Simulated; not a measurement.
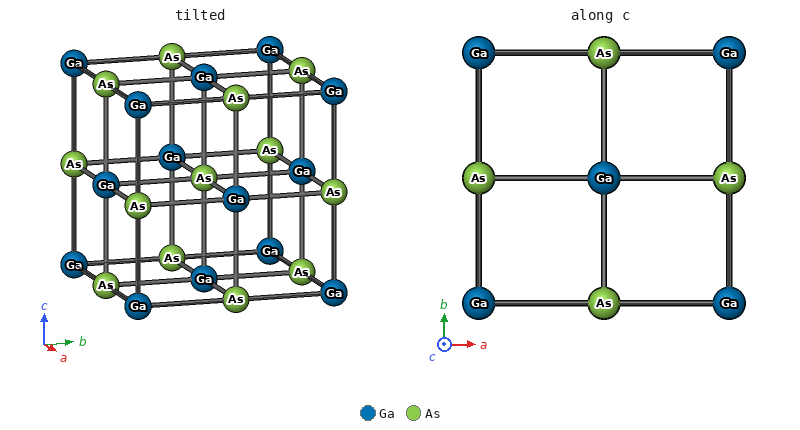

Ball-and-stick drawing of the structure, looking slightly off an axis and along the c axis. The frame is the conventional unit cell; atoms at its boundary are shown with their periodic copies.

GaAs, space group Fm-3m (No. 225), a = 5.33 Å, b = 5.33 Å, c = 5.33 Å, α = 90.00°, β = 90.00°, γ = 90.00°.

Method used: unnamed code, DFT, HSE06, plane waves, PAW. It ran with a cutoff energy of 420 eV, k-points about 0.51 Å⁻¹ apart, Fermi-Dirac smearing of 0.02 eV, no spin polarisation.

> Is it conducting or gapped at this level?

No gap: in this calculation bands cross the Fermi level.

> What pressure does the calculation give for this cell?

The computed pressure is 0.8 GPa (compressed: it would expand).

The cell started as a structure type filled with these elements by a generator (whether the compound takes this form wasn't checked). Earlier steps of the study may have refined or changed the cell and positions. It was run through an electronic-structure code as a DFT input.

The HSE06 single point behind this (2 atoms in its input) took 9.2 s on 4 threads of Arm Neoverse N1, with a peak memory of 0.62 GiB. The host was shared, so the time is rough. The program was a development build.
